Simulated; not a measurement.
Consider ZrSi3O8.

Input

```
crystal:
  lattice:
    - [3.4697124333, 0.0, 0.0]
    - [0.0, 5.813665397, 0.0]
    - [0.0, 0.0, 5.7462852975]
  atoms:
    - { symbol: Si, position: [0.0, 0.7525726852, 0.0581199287] }
    - { symbol: Si, position: [0.5, 0.0, 0.4210997712] }
    - { symbol: O, position: [0.5, 0.794590394, 0.6161756343] }
    - { symbol: O, position: [0.5, 0.7656608517, 0.1569452028] }
    - { symbol: O, position: [0.0, 0.0, 0.3370224294] }
    - { symbol: O, position: [0.0, 0.0, 0.9143606796] }
    - { symbol: Si, position: [0.0, 0.2474273148, 0.0581199287] }
    - { symbol: Zr, position: [0.5, 0.5, 0.4780010173] }
    - { symbol: O, position: [0.5, 0.205409606, 0.6161756343] }
    - { symbol: O, position: [0.5, 0.2343391483, 0.1569452028] }
    - { symbol: O, position: [0.0, 0.5, 0.29638898] }
    - { symbol: O, position: [0.0, 0.5, 0.8906455911] }
kpoints:
  mp_grid: { grid: [8, 4, 4] }
  band_path:
    path:
      - [0.0, 0.0, 0.0]
      - [0.5, 0.0, 0.0]
      - [0.5, 0.5, 0.0]
      - [0.0, 0.5, 0.0]
      - [0.0, 0.0, 0.5]
      - [0.5, 0.0, 0.5]
      - [0.5, 0.5, 0.5]
      - [0.0, 0.5, 0.5]
    npoints: 1
hamiltonian:
  xc: r2scan
scf:
  occupations: { method: fixed }
  n_extra_bands: 7
output:
  forces: true
  stress: true
  eigenvalues: true
  write_density: true
  write_potential: true
  elf: true
  volumetric_format: npy
```

Below, planes, directions and counts refer to the conventional cell (a = 3.47 Å, b = 5.81 Å, c = 5.75 Å, α = 90.00°, β = 90.00°, γ = 90.00°).

Space group Pmm2; a cell that goes back to a database of computed crystals (as listed there, or changed since), not necessarily the ambient phase; started from the tetragonal host prototype, which need not be the ambient phase.

Theory: DFT, r2SCAN, plane waves, PAW.

Q: What can the converged valence pseudo-density and electron localisation function tell about the bonding?

A: Si–O (1.64 Å): the density is about 1.2 e/Å³ at the midpoint; the ELF peaks at about 0.85 between the atoms.
Zr–O (1.89 Å): ρ at the midpoint is about 1.1 e/Å³; the ELF peaks at about 0.80 in the valence shell of O, 0.5 Å from its nucleus, and drops to about 0.30 between the two atoms.

Q: Does the calculation make it a metal, or give it a gap?

A: It is gapped, with a Kohn–Sham gap of 4.4 eV on the k-point mesh (the band edges may lie off the mesh, which would make the gap smaller).

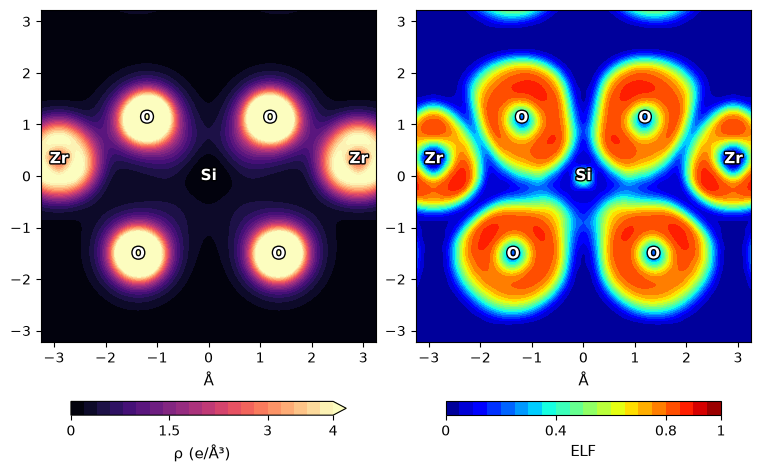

Computed valence pseudo-density and electron localisation function on the (100) plane of the conventional cell, in this order. 

In a PAW calculation such maps are meaningful between the atoms, not at the nuclei.

Time and hardware: the r2SCAN single point behind this (12 atoms in its input) took 14 s (wall time) on one NVIDIA H100 GPU, with 2 threads of AMD EPYC 7R13 (Zen 3). The machine was shared, and the program was a development build.
